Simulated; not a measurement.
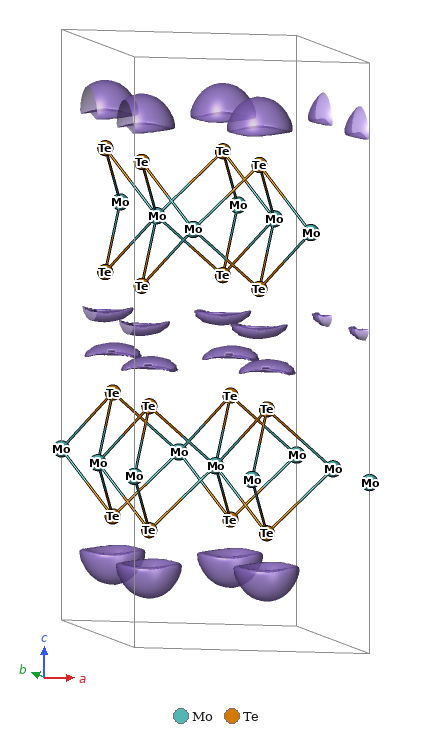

Te$_{2}$Mo (slab). Isosurface of the ELF at 0.75 (purple), seen slightly off an axis. Core shells and regions of very low density are left out. Sticks mark near contacts.

Computed without spin polarisation.

Level of theory: DFT PBE+D3(BJ), scalar-relativistic, plane waves, PAW.

Describe the localisation domains.

Answer. The ELF exceeds this value in four lobes on Te, pointing away from the bonds (lone pairs), counted in one cell of 6 atoms. Counts are for one cell; the picture repeats the cell along the surface. Along the contacts the grid gives the following. Te–Mo (2.71 Å): the ELF is about 0.55 at the midpoint.

Does the calculation give a band gap?

Answer. It is gapped, with a Kohn–Sham gap of 1.1 eV on the k-point mesh, an upper bound to the gap of this method.

Time and hardware: the PBE+D3(BJ) relaxation behind this (6 atoms in its input) took 4.2 min on 2 threads of Arm Neoverse V2, with a peak memory of 1.3 GiB. The host was shared with other jobs. The program was a development build.
